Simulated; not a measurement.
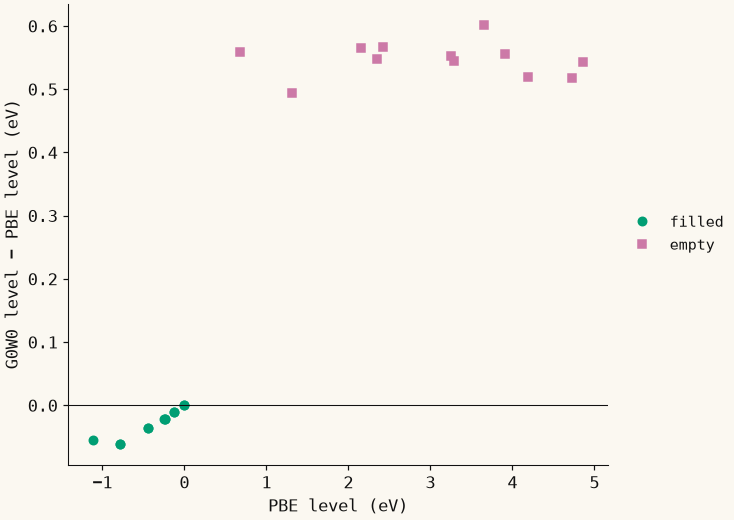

Change of each level from PBE to G0W0 against its PBE energy, both sets counted from their own valence top.

System: Na₃P, space group Fm-3m, 4 atoms in the primitive cell, relaxed with r2SCAN; cubic a = 6.916 Å. Starting point: PBE, built-in PAW set, no spin polarisation, no spin-orbit coupling, 4×4×4 k mesh, 420 eV cutoff, fixed occupations. Many-body step: G0W0 with empty bands 134, screening cutoff 80 eV and frequency treatment contour deformation.

Question: By how much does the gap open?

Answer: Over the k points that were corrected, the smallest gap goes from 0.68 eV in PBE (direct at Γ) to 1.24 eV in G0W0 (direct at Γ), a change of +0.56 eV (+82 %).

Question: Is the correction a rigid shift of the empty levels?

Answer: Counted from the valence top, the lowest empty level moves by +0.56 eV at Γ, +0.49 eV at X and +0.57 eV at L; over the 6 points that were corrected the shifts run from +0.49 to +0.57 eV: a spread of 0.08 eV on a mean of 0.55 eV, so one scissor shift describes this level well.

Question: What are the quasiparticle weights at the band edges?

Answer: The quasiparticle weight (renormalisation factor) lies between 0.67 and 0.72 for the top filled and first empty levels.

| k point | PBE direct gap (eV) | G0W0 direct gap (eV) |
| --- | --- | --- |
| Γ | 0.68 | 1.24 |
| X | 2.09 | 2.64 |
| L | 2.66 | 3.25 |

The GW screening of so narrow a gap isn't settled on this k mesh. The k mesh is thin for GW. The cell was built by a generator and needn't be a form met in nature. Bands, cutoffs and mesh are finite, so these values aren't at the basis limit.

Timing: the run behind this (4 atoms in its input) needed 13 s of wall time on 2 threads of Arm Neoverse V2. Command: `dft run input.yaml --threads 2 --pin off --max-ram 3686MiB --backend cpu --events-out ev --progress --plain --runs-dir out`. The host was shared with other jobs. The program was a development build.
